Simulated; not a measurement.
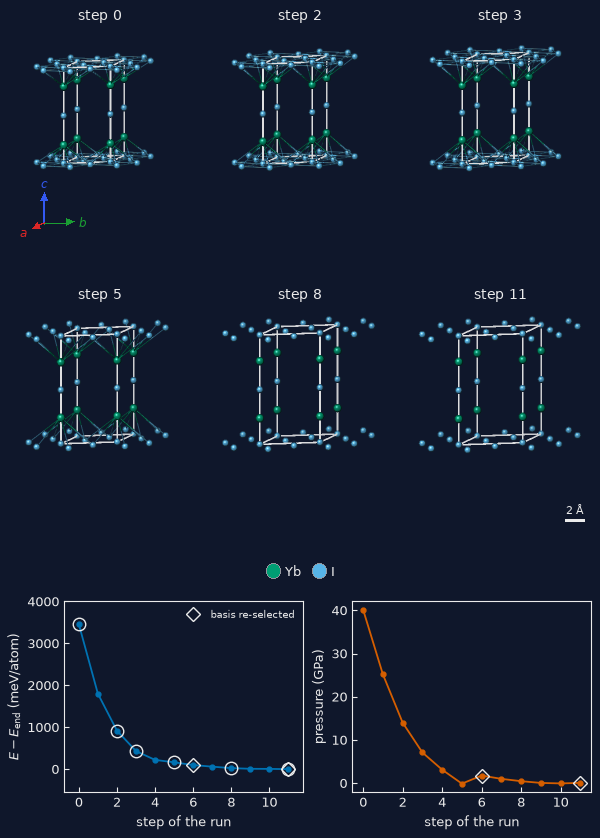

Frames of a relaxation of a crystal of YbI$_{2}$ (a generated structure, set up in P6/mmm) (coarse preliminary run), marked on the history of the run. A ball-and-stick model of the cell of the calculation, seen slightly off an axis.

Theory: DFT PBE, scalar-relativistic, plane waves, PAW. Settings: plane-wave cutoff 420 eV; k-point mesh 6 × 6 × 2; occupations gaussian; smearing width 0.1 eV; no spin polarisation; cell and atoms relaxed; force threshold 0.04 eV/Å; at most 70 steps.

**Describe the path.**

Over 9 accepted moves (11 points after the start) the energy falls by 3456 meV per atom. The largest force component goes from 30 to 0.0069 eV/Å. Pressure: 40.12 GPa at the start and 0.07 GPa at the end. The SCF was repeated twice at an unchanged geometry on a basis and grid sized afresh for the cell, which shifted the energy by 65.1 meV per atom at most. The largest moves relative to the cell, 0.52 Å, are those of Yb atoms. I stays in place. The drawn cell changes as follows: a = b 5.100 → 6.970 Å (+36.7 %), c 10.223 → 11.664 Å (+14.1 %); the volume changes by +113.1 %. Some distances before and after: I–Yb 3.549 → 4.889 Å, I–I 2.945 → 4.024 Å, I–Yb 1.981 → 2.776 Å, I–Yb 3.131 → 3.056 Å. Bonds break, among them: I–I (2.94 → 4.02 Å), I–Yb (3.55 → 4.89 Å). The space group stays P6/mmm (No. 191). From step 0 to 2: Yb atoms move most (0.32 Å), volume +16.3 %, energy −2538 meV per atom. From step 2 to 3: Yb atoms move most (0.11 Å), volume +12.9 %, energy −488 meV per atom. From step 3 to 5: Yb atoms move most (0.09 Å), volume +24.5 %, energy −267 meV per atom. From step 5 to 8: Yb atoms move most (0.04 Å), volume +16.0 %, energy −139 meV per atom. From step 8 to 11: volume +12.4 %, energy −24.5 meV per atom.

```csv
step,"E − E(0), meV/atom","largest force component, eV/Å","pressure, GPa","volume, Å³/atom",note
0,0.00,29.5233,40.12,38.380,
1,-1657.32,12.3579,25.18,39.671,
2,-2537.81,6.0267,14.00,44.646,
3,-3025.58,2.2814,7.10,50.406,
4,-3235.78,0.5514,3.12,56.413,
5,-3293.05,0.0089,-0.11,62.738,
6,-3358.13,0.0093,1.76,62.738,"same geometry, new basis"
7,-3396.56,0.1536,1.00,66.901,
8,-3431.71,0.0137,0.46,72.759,
9,-3447.60,0.0816,0.06,78.613,
10,-3449.90,0.0067,-0.05,81.781,
11,-3456.17,0.0069,0.07,81.781,"same geometry, new basis"
```

Limits of the set-up: layers or molecules are held without a dispersion correction, so any spacing between them is unreliable; 4f states are treated without a Hubbard U.

The PBE cell relaxation behind this (6 atoms in its input) took 5.7 min of wall time on one thread of Arm Neoverse V1, with a peak memory of 0.82 GiB. Launch command: `dft run input.yaml --threads 1 --pin off --max-ram 2560MiB --backend cpu --events-out ev --progress --plain --runs-dir out`. The host was shared with other jobs. The program was a development build.
